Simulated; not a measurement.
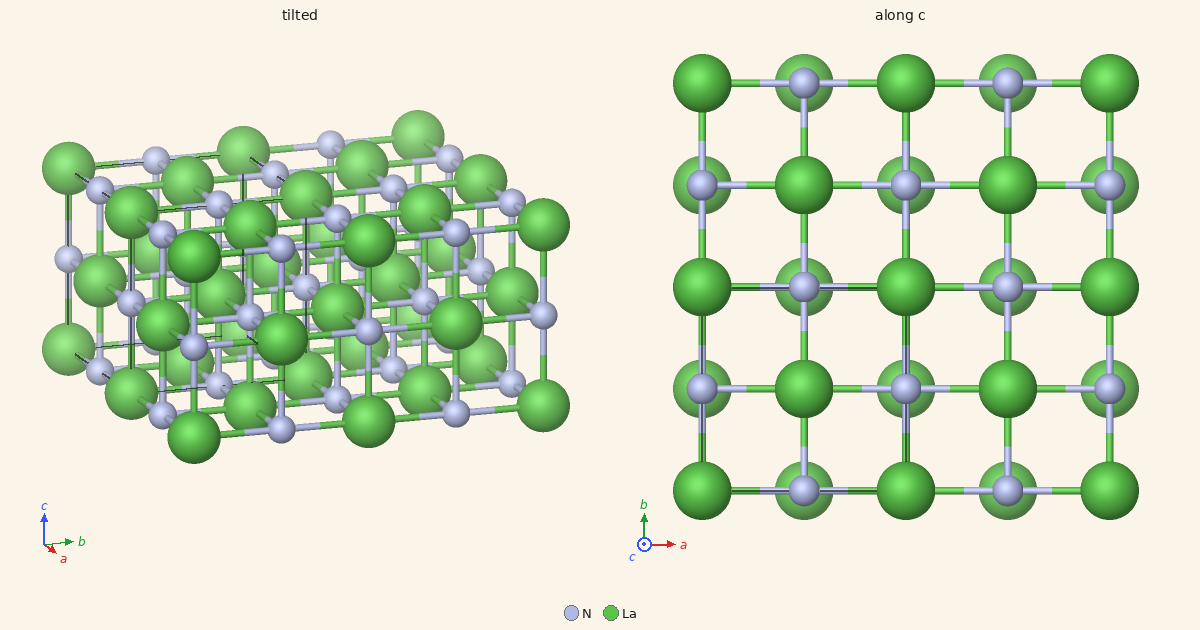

An orthographic ball-and-stick view of the structure, slightly off an axis and along the c axis. A block of 2×2×1 cells is shown, with one drawn cell (a repeat of the simulation cell) in solid outline.

LaN, a = 5.27 Å, b = 5.27 Å, c = 5.31 Å, α = 90.00°, β = 90.00°, γ = 90.00°.

Calculation details: unnamed code, DFT, r2SCAN, plane waves, PAW; plane waves up to 500 eV, k-points about 0.26 Å⁻¹ apart, Fermi-Dirac smearing of 0.02 eV, no spin polarisation.

Question: Is it conducting or gapped at this level?

Answer: A semiconductor at this level, with a gap of 0.11 eV, direct.

Question: How far is the cell from zero pressure?

Answer: The computed pressure is 1.7 GPa (compressed: it would expand).

The structure was taken from a structure type filled with these elements by a generator (whether the compound takes this form wasn't checked). The cell was then strained or its atoms displaced on purpose. It was run through an electronic-structure code as a DFT input.

The r2SCAN single point behind this (2 atoms in its input) took 1.8 s on 4 threads (processor not recorded). The program was a development build.
